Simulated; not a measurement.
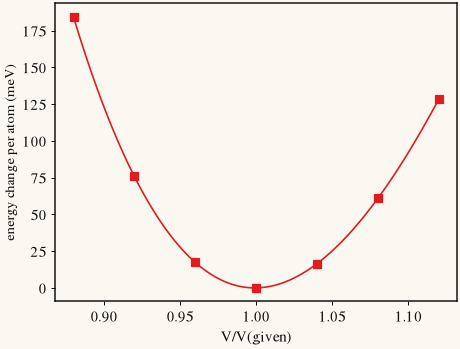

Plotted: energy change per atom against V/V(given).

Calculation: plane-wave DFT, scalar-relativistic PAW made under PBE with cores redone for the functional, no dispersion; the given relaxed cell is scaled uniformly, energy at zero smearing counts from the unscaled cell, pressure at the given Fermi-Dirac smearing is positive in compression. Level: BLYP, no spin polarisation.

> For which of these solids was it computed?
A. In, Fm-3m (No. 225), 31.1 Å³/atom
B. Na, Fd-3m (No. 227), 62.1 Å³/atom
C. Ta, P6_3/mmc (No. 194), 19.4 Å³/atom

C, Ta: energy change per atom from 0 meV to 184 meV, V0 19.37 Å³/atom, B0 175 GPa. The others give: Na, energy change per atom from −0.12 meV to 9.83 meV, V0 63.56 Å³/atom, B0 2.1 GPa; In, energy change per atom from 0.00 meV to 39.21 meV, V0 31 Å³/atom, B0 22.5 GPa.

Time and hardware: 21 timed runs behind this (BLYP equation of state) took 0.44 to 4.8 s of wall time each (median 1.9 s), on 2 threads of various Arm Neoverse and Intel Xeon processors. The hosts were shared, so the times are rough. The program was a development build.
